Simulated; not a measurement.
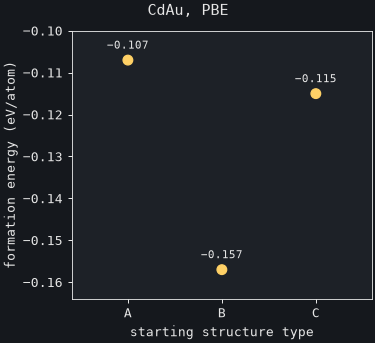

The figure shows the formation energy of each starting structure type for CdAu. The labels are replaced by letters. In alphabetical order the cases are: FeSi (B20); NaTl (B32); nickel arsenide type.

Computed with an electronic-structure code: a formula put on the sites of a structure type, uncorrected energy per atom over the elements' standard states (H N O F Cl as gases), plane-wave PAW DFT, cell and atoms relaxed at 0 K and 0 GPa, spin start parallel or as listed, metals to 4 meV/atom. Level: PBE, no spin polarisation.

wave cutoff 420 eV.

The names give the starting types; a cell can relax into another structure.

> Which letter stands for which starting structure type?

A: nickel arsenide type (−0.107 eV/atom); B: FeSi (B20) (−0.157 eV/atom); C: NaTl (B32) (−0.115 eV/atom).

Timing: 3 timed runs behind this (PBE cell relaxation; inputs of 4 to 8 atoms) needed 55 s to 4.7 min of wall time each, on one thread of Arm Neoverse V2. The hosts were shared, and the program was a development build.
